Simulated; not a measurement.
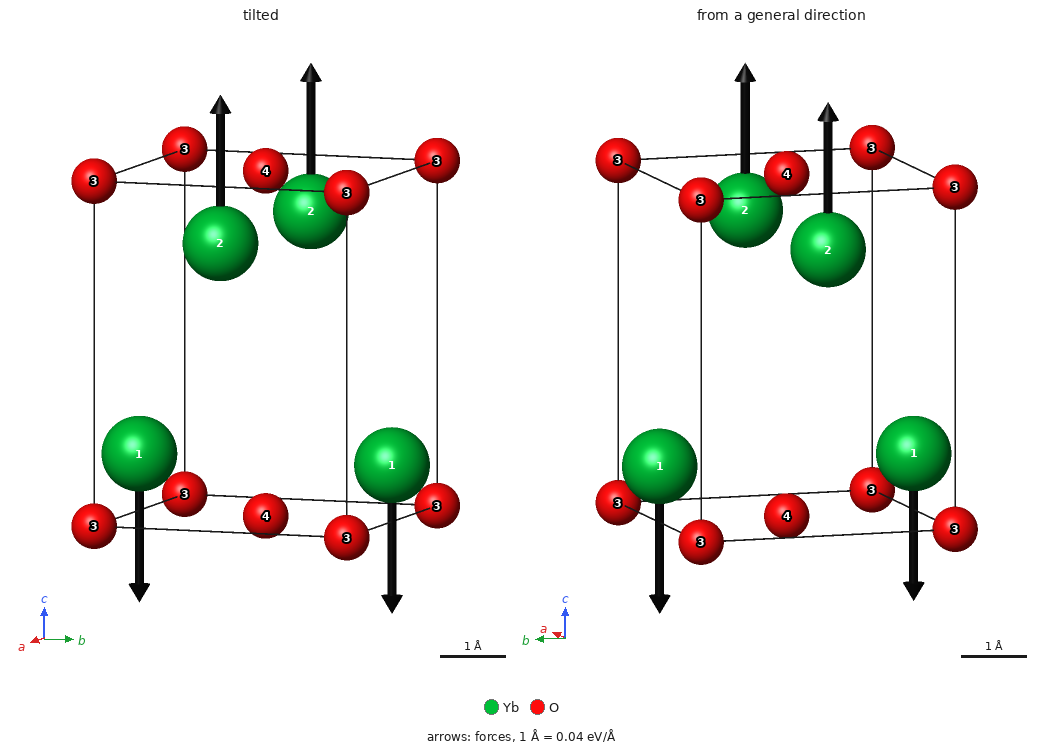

An orthographic spheres-only view of the structure, slightly off an axis and from a general direction. The edges of the simulation cell are marked. The arrows are the computed forces on the atoms.

System: YbO. Method used: unnamed code, DFT PBE, scalar-relativistic, plane waves, PAW. It ran with 420 eV cutoff, k-points on an 8×8×6 grid, Gaussian smearing of 0.05 eV, no spin polarisation (a spin-restricted run, not always the ground state).

Judging by the arrows, is the geometry relaxed?

Answer. No. The atoms still feel forces of up to about 0.071 eV/Å, above a usual threshold of 0.01 to 0.03 eV/Å.

On which atom is the force largest?

Answer. Yb1 and Yb2, about 0.071 eV/Å.

Starting structure: a structure type filled with these elements by a generator (whether the compound takes this form wasn't checked). The cell was then strained or its atoms displaced on purpose. The program was used for an electronic-structure calculation on it.

Run time: the PBE single point behind this (4 atoms in its input) took 7.1 s (wall time) on 2 threads of Arm Neoverse V2, with a peak memory of 0.44 GiB. The host was shared with other jobs. The program was a development build.
